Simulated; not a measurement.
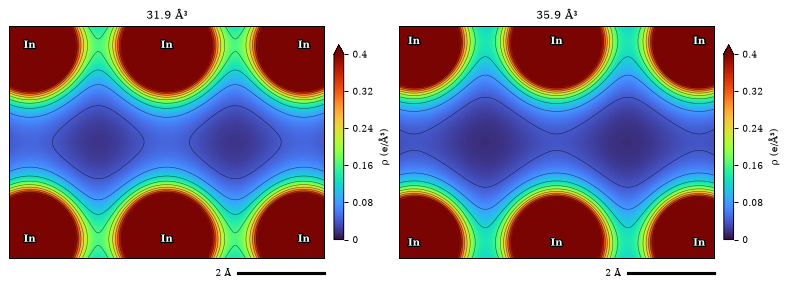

In. The valence electron density of cells scaled evenly to different volumes (given per atom above each panel), on the (110) plane of each (indices in the axes of the cell below), at one length scale and on one colour scale.

A generated structure, not necessarily the stable one; computed without spin polarisation.

Method: DFT, BLYP, plane waves (420 eV) with PAW, scalar-relativistic.

The density is the valence pseudo-density of a PAW calculation; it isn't the true density close to the nuclei.

The largest cell:

```yaml
crystal:
  lattice:
    - [3.29719, 0.00000, 0.00000]
    - [0.00000, 3.29719, 0.00000]
    - [0.00000, 0.00000, 3.29719]
  atoms:
    - { symbol: In, position: [0.00000, 0.00000, 0.00000] }
```

| volume (Å³/atom) | In–In contact in the plane (Å) | ρ at its midpoint (e/Å³) | 
| --- | --- | --- |
| 31.86 | 3.170 | 0.163 | 
| 33.19 | 3.214 | ? | 
| 35.85 | 3.297 | 0.135 | 

**Estimate the missing row, and compare with the calculation.**

Over the known rows ln ρ falls by 1.48 per Å of In–In distance (the line through the two), which gives 0.153 e/Å³ at 3.214 Å; the calculation gives 0.153 e/Å³.

Timing: 3 timed runs behind this took 2.5 to 3.2 s of wall time each, on 2 threads (processor not recorded). The program was a development build.
